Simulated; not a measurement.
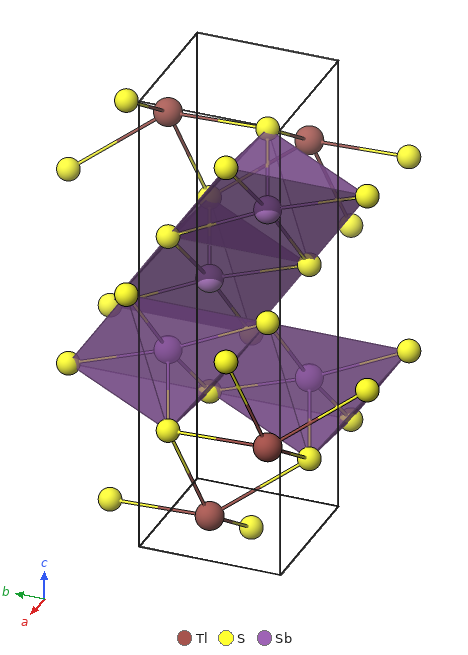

Shown here is a polyhedral view of the crystal, taken from a general direction. The conventional unit cell is outlined; an atom on or near a face, edge or corner is repeated at each equivalent position. Some neighbours outside the box are added.

TlSbS₂, space group P4/nmm (No. 129), a = 3.95 Å, b = 3.95 Å, c = 13.17 Å, α = 90.00°, β = 90.00°, γ = 90.00°.

All computed values are from DFT, r2SCAN+rVV10, plane waves, PAW. Settings: a cutoff energy of 500 eV, k-mesh 8×8×2, Fermi-Dirac smearing of 0.03 eV, no spin polarisation.

### What is the electronic character?

A semiconductor at this level, with a gap of 0.46 eV, direct.

### What pressure does the calculation give for this cell?

The computed pressure is 0.0 GPa, close to zero.

The model was built from a structure type filled with these elements by a generator (whether the compound takes this form wasn't checked). Earlier steps of the study may have refined or changed the cell and positions. It went into a calculation with the program.

Timing: the r2SCAN+rVV10 single point behind this (8 atoms in its input) took 16 s of wall time on 4 threads of Arm Neoverse V1, with a peak memory of 1.3 GiB. The host was shared, so the time is rough. The program was a development build.
